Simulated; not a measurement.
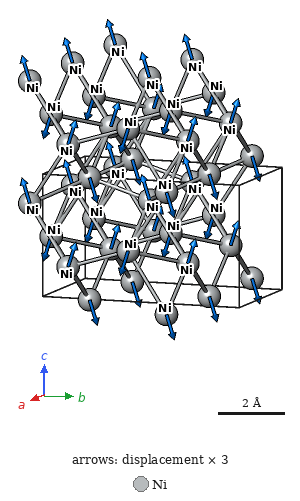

This is a relaxation of solid Ni (built on the alpha-gallium_64 type) (coarse preliminary run). The starting structure is drawn; blue arrows show the displacements (the part carried along by the change of the cell is left out), 3 times their true length.

A ball-and-stick model of the conventional cell (2 times the calculation's cell), repeated 2 × 1 × 2 with one cell outlined, seen slightly off an axis. Lengths and directions refer to the drawn axes.

Case: alpha-gallium type (Cmce, No. 64).

All numbers below come from DFT PBE, scalar-relativistic, plane waves, PAW.

The input:
```yaml
crystal:
  lattice:
    - [1.8737968294, -3.1757381341, 0.0]
    - [1.8737968294, 3.1757381341, 0.0]
    - [0.0, 0.0, 3.7525785973]
  atoms:
    - { symbol: Ni, position: [0.1525, 0.8475, 0.0785], spin: 0.77 }
    - { symbol: Ni, position: [0.6525, 0.3475, 0.4215], spin: 0.77 }
    - { symbol: Ni, position: [0.8475, 0.1525, 0.9215], spin: 0.77 }
    - { symbol: Ni, position: [0.3475, 0.6525, 0.5785], spin: 0.77 }
basis:
  ecutwfc: 420
kpoints:
  mp_grid: { grid: [6, 6, 4] }
hamiltonian:
  xc: pbe
scf:
  occupations: { method: gaussian, width: 0.1 }
  lower_state_search: "off"
output:
  forces: true
  stress: true
  eigenvalues: true
  populations: true
magnetization:
  spin_polarized: true
relax:
  adjacent_minimum: "off"
  f_tol: 0.04
  max_steps: 70
  cell: { stress_tol: 0.4 }
```

### What happened in the run?

The largest moves relative to the cell, 0.28 Å, are those of Ni1, Ni2, Ni3 and Ni4. Ni2 goes roughly along +c. The drawn cell changes as follows: a 3.748 → 3.486 Å (−7.0 %), b 6.351 → 8.162 Å (+28.5 %), c 3.753 → 3.366 Å (−10.3 %); the volume changes by +7.2 %. Among the contacts that change: Ni1–Ni2 3.097 → 2.421 Å, Ni1–Ni3 2.025 → 2.316 Å, Ni1–Ni4 2.248 → 2.439 Å, Ni1–Ni3 (another image) 2.322 → 2.481 Å. New near contacts form: Ni1–Ni2 (3.10 → 2.42 Å), Ni3–Ni4 (3.10 → 2.42 Å). The space group (tolerance 0.01 Å) goes from Cmce (No. 64) to Fmmm (No. 69). The energy falls by 484 meV per atom in 10 accepted moves (12 points after the start). The largest force component goes from 0.99 to 0.012 eV/Å. The pressure goes from 35.75 to 0.15 GPa. The SCF was repeated twice at an unchanged geometry on a basis and grid sized afresh for the cell, which shifted the energy by 42.7 meV per atom at most.

Limits of the set-up: the k-point mesh may be coarse for a cell with partly filled bands.

Timing: the PBE cell relaxation behind this (4 atoms in its input) needed 56 s of wall time on one thread (processor not recorded). The program was a development build.
